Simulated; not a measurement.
```xyz
10
Lattice="3.3197 0.0000 0.0000 0.0000 3.3197 0.0000 0.0000 0.0000 16.2714" Properties=species:S:1:pos:R:3 pbc="T T T"
C     0.0000    0.0000    0.0000
C     1.6599    1.6599    8.1357
Cl    0.0000    1.6599    4.0679
Cl    1.6599    0.0000   12.2036
Cl    1.6599    0.0000    4.0679
Cl    0.0000    1.6599   12.2036
F     0.0000    0.0000    6.9507
F     1.6599    1.6599   15.0864
F     1.6599    1.6599    1.1850
F     0.0000    0.0000    9.3208
```

Space group I4/mmm; started from the BaMn2P2_139 prototype, which need not be the ambient phase; spin-polarised.

These are results of DFT PBE, scalar-relativistic, plane waves, PAW, not measurements.

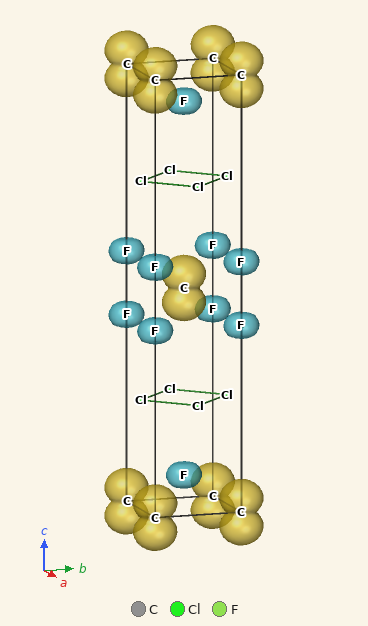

CCl2F2. Isosurfaces of the magnetisation density (up minus down) at +0.03 (yellow) and −0.03 e/Å³ (cyan), seen slightly off an axis. Sticks mark near contacts.

Q: Describe the spin distribution.

A: The spin density sits on C: +0.4 μB (×2) in one cell of 10 atoms, with smaller moments on other sites: F (up to −0.10 μB): parallel moments on the main sites in this solution. The cell of the calculation (5 atoms) carries 0.3 μB of net spin moment.

Run time: the PBE cell relaxation behind this (5 atoms in its input) took 8.7 min on one thread of virtual AMD Turin (Zen 5), with a peak memory of 1.2 GiB. Launch command: `dft run input.yaml --threads 1 --pin off --max-ram 2560MiB --backend cpu --events-out ev --progress --plain --runs-dir out`. The host was shared, so the time is rough. The program was a development build.
